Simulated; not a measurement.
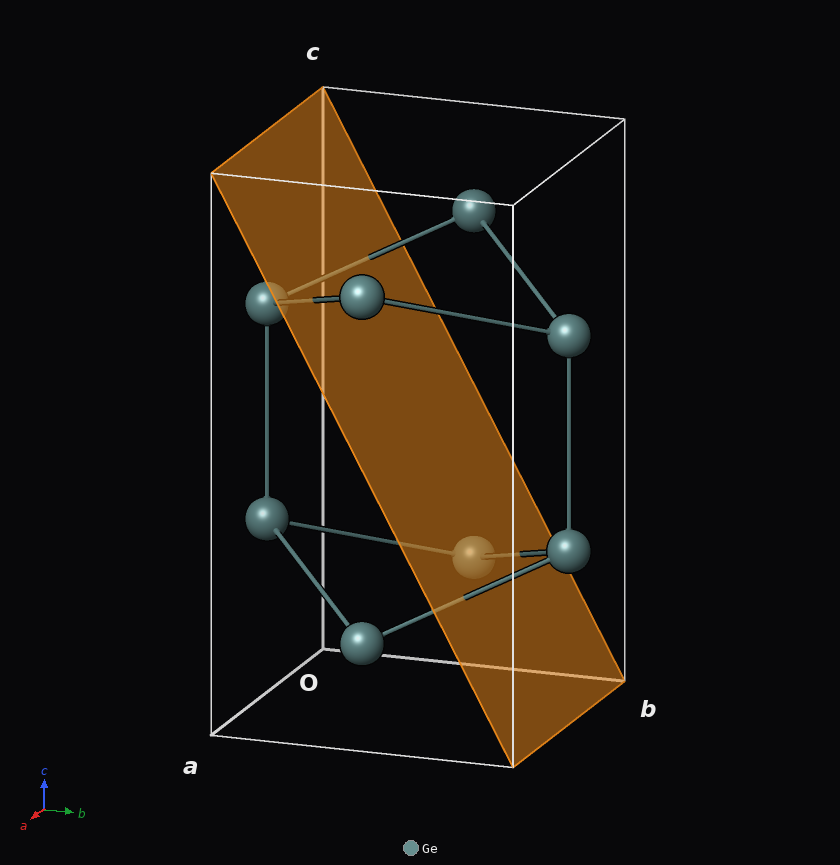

Every member of one family of equally spaced planes, hx + ky + lz = a whole number, that cuts the unit cell is shaded (one member passes through the origin O, touching the cell only at an edge or corner). Crystal: Ge, the geometry relaxed with the program, DFT PBE, scalar-relativistic, plane waves, PAW; the starting structure was generated, so it need not be a known form of this composition. The drawing is computed from the coordinates (standard cell, symmetry found to 0.002 Å).

a = 3.596 Å, b = 3.610 Å, c = 6.576 Å, α = 90.00°, β = 90.00°, γ = 90.00°.

Which (hkl) family is drawn?

(0 1 1); the opposite sign names the same planes. The member next to the origin meets the axes a never, b at 1, c at 1.

What is the spacing?

d = 3.165 Å.

Which atoms of the cell lie in these planes (within 0.03 Å)?

No atom.

Cost: the PBE cell relaxation behind this (2 atoms in its input) took 5.8 min (wall time) on one thread (processor not recorded). The program was a development build.
